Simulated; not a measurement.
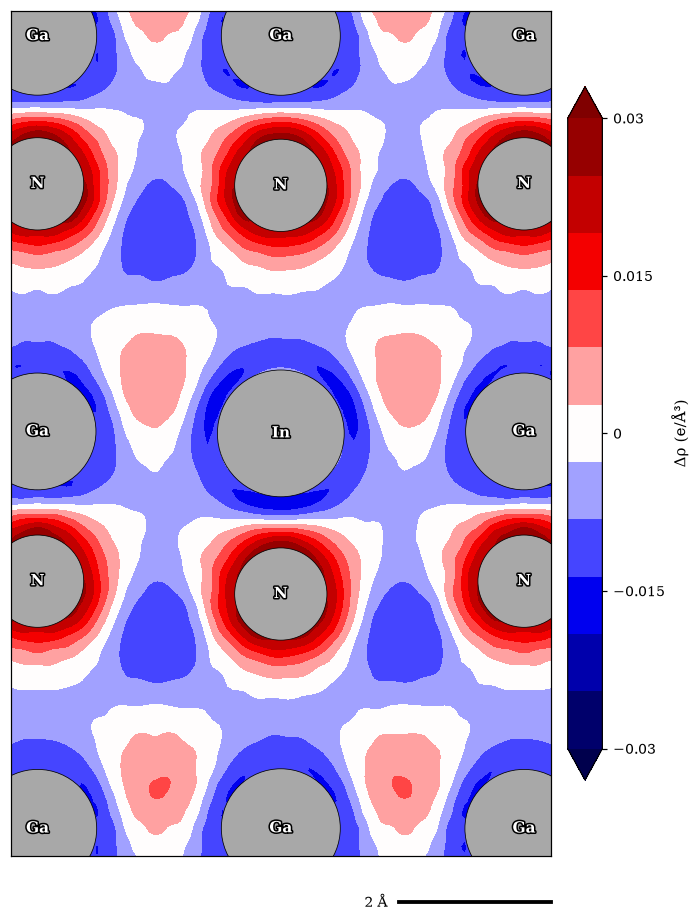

InGa15N16. Difference of the valence pseudo-densities of two functionals at the same geometry, on the (100) plane of the calculation cell: one of PBEsol and r2SCAN less the other.

Both computed with an electronic-structure code (plane waves, PAW), on the same k-point mesh. Grey discs cover the atomic cores.

> Which was subtracted from which, and what does the map show?

It is r2SCAN less PBEsol. Against PBEsol, r2SCAN gives less density around In (−0.013 e/Å³ on average at 1.1 Å from the nucleus), less density around Ga (−0.010 e/Å³ on average at 1.0 Å from the nucleus), more density around N (+0.018 e/Å³ on average at 0.8 Å from the nucleus) and a change of −0.010 e/Å³ at the midpoint of In–N.

Timing: of two timed runs behind this (inputs of 32 atoms), the shorter took 23 s of wall time and the longer 29 s, on 8 threads of Intel Xeon 6975P-C (Granite Rapids). The hosts were shared, and the program was a development build.
